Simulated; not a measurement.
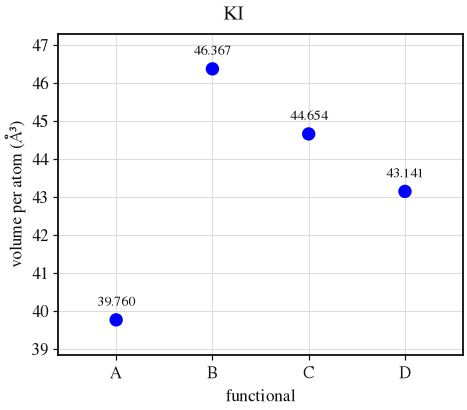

The plot gives the computed volume per atom by functional for KI. The labels are replaced by letters. In alphabetical order the cases are: LDA; PBE; PBEsol; r2SCAN.

Computed with an electronic-structure code: relaxed lattice of one prototype by several density functionals, zero stress, symmetry kept, spin-unpolarised plane waves.

```tsv
setting	value
prototype	NiAs
atoms in cell	4
periodic directions	3
```

Q: Which letter stands for which functional?

A: A: LDA (39.8 Å³); B: PBE (46.4 Å³); C: r2SCAN (44.7 Å³); D: PBEsol (43.1 Å³).

Cost: 4 timed runs behind this (inputs of 4 atoms) took 13 to 22 s of wall time each, on 2 threads of Arm Neoverse V2. The hosts were shared, so the times are rough. The program was a development build.
